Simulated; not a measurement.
System: AlInAs₂ (ordered alloy on zincblende lattice), space group P-4m2, 4 atoms in the cell, relaxed with r2SCAN; a = 4.161 Å, c = 5.889 Å (tetragonal axes). Starting point: HSE06, built-in PAW set, no spin polarisation, no spin-orbit coupling, 4×4×2 k mesh, 420 eV cutoff, fixed occupations. Many-body step: G0W0 with empty bands 383, screening cutoff 140 eV and frequency treatment contour deformation.

In HSE06 the smallest gap over these k points is 1.49 eV, with direct gaps of 1.49 eV at Γ, 2.61 eV at R and 3.95 eV at Z.

> What does G0W0 give?

Over the k points that were corrected, the smallest gap goes from 1.49 eV in HSE06 (direct at Γ) to 1.76 eV in G0W0 (direct at Γ), a change of +0.27 eV (+18 %). Counted from the valence top, the lowest empty level moves by +0.27 eV at Γ, +0.20 eV at R and +0.15 eV at Z; over the 6 points that were corrected the shifts run from +0.09 to +0.27 eV: a spread of 0.18 eV on a mean of 0.17 eV, so one scissor shift doesn't describe this level. Only two empty levels a point were corrected, so a higher one could drop under them. Down to 2.4 eV under the top, the filled levels keep their depth under the top to within 0.03 eV.

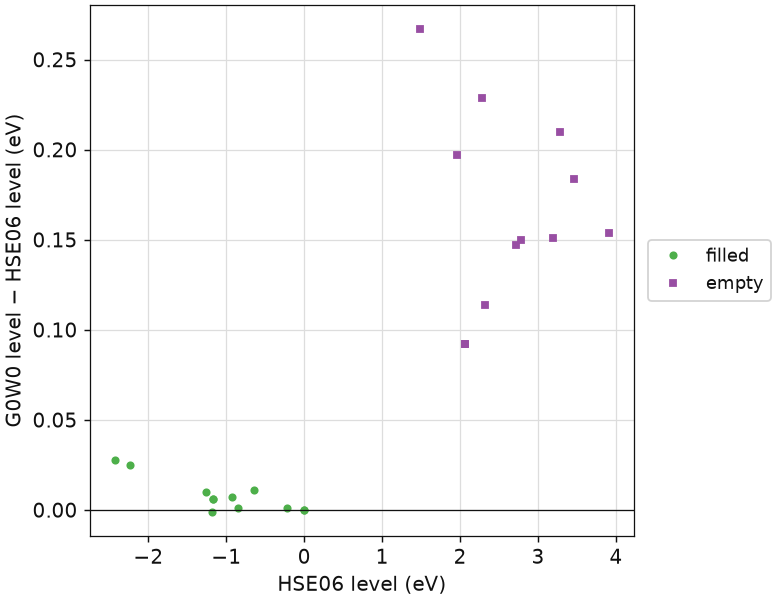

Change of each level from HSE06 to G0W0 against its HSE06 energy, both sets counted from their own valence top.

| k point | HSE06 direct gap (eV) | G0W0 direct gap (eV) |
| --- | --- | --- |
| Γ | 1.49 | 1.76 |
| R | 2.61 | 2.79 |
| Z | 3.95 | 4.10 |

The k mesh is coarse (spacing up to 0.53 Å⁻¹), so the values aren't converged, least of all with exact exchange. The filled d shell of In makes GW gaps converge slowly, so they lie under their value at the basis limit. Spin-orbit coupling is left out, which matters for In and As. The PAW data sets were made with another functional. The cell was built by a generator and needn't be a form met in nature. Bands, cutoffs and mesh are finite, so these values aren't at the basis limit.

Timing: the run behind this (4 atoms in its input) needed 8.3 min on 2 threads of Arm Neoverse V1, with a peak memory of 1.8 GiB. The command was `dft run input.yaml --threads 2 --pin off --max-ram 3686MiB --backend cpu --events-out ev --progress --plain --runs-dir out`. The host was shared, so the time is rough. The program was a development build.
